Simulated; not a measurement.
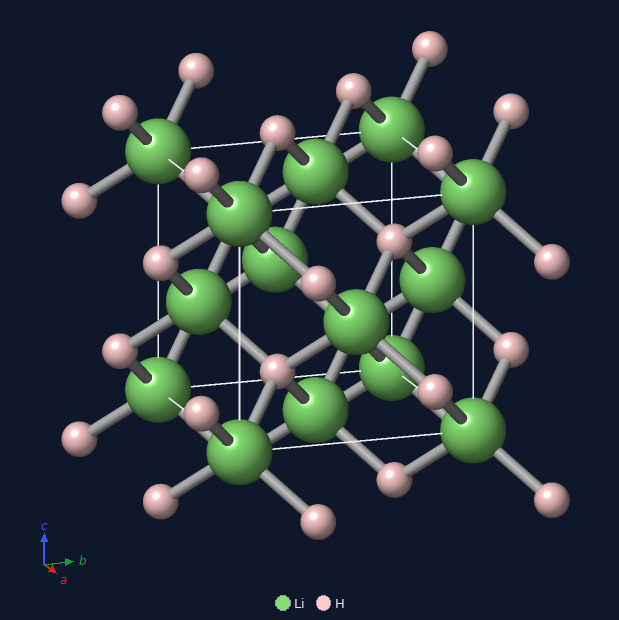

Ball-and-stick drawing of the structure, looking slightly off an axis. One conventional unit cell is outlined, and atoms on its boundary appear in each equivalent place. Every bond is drawn to its end, so some atoms lie outside the box.

LiH, zinc blende (sphalerite type), space group F-43m (No. 216), a = 4.142 Å, b = 4.142 Å, c = 4.142 Å, α = 90.00°, β = 90.00°, γ = 90.00°. The structure was taken from a structure type filled with these elements by a generator (whether the compound takes this form wasn't checked). The cell was then strained or its atoms displaced on purpose. An electronic-structure calculation with the program was run on it.

This one geometry was computed with an electronic-structure code (DFT, plane waves, PAW) at three levels of theory: HSE06, r2SCAN and PBE. It was relaxed with r2SCAN and then strained.

How does the band gap change with the level of theory?

PBE: a gap of 4.36 eV, indirect; r2SCAN: a gap of 4.89 eV, indirect; HSE06: a gap of 5.43 eV, indirect.

Collect the results in a table.

| level | cutoff (eV) | k-mesh of the run's cell | gap (eV) | pressure (GPa) |
| --- | --- | --- | --- | --- |
| HSE06 | 420 | 8×8×8 | 5.43 | 3.0 |
| r2SCAN | 500 | 10×10×10 | 4.89 | 3.4 |
| PBE | 420 | 10×10×10 | 4.36 | 3.3 |

Gaps are taken on the k-mesh, the band path or extra points of each run.

Wall times with 2 atoms in the input: PBE single point, 0.72 s; r2SCAN single point, 1.4 s; HSE06 single point, 18 s. They ran on 4 threads (processor not recorded). Launch command: `dft run input.yaml --threads 4 --pin off --max-ram 3686MiB --backend cpu --events-out ev --progress --plain --runs-dir out`. This isn't a like-for-like benchmark. The program was a development build.
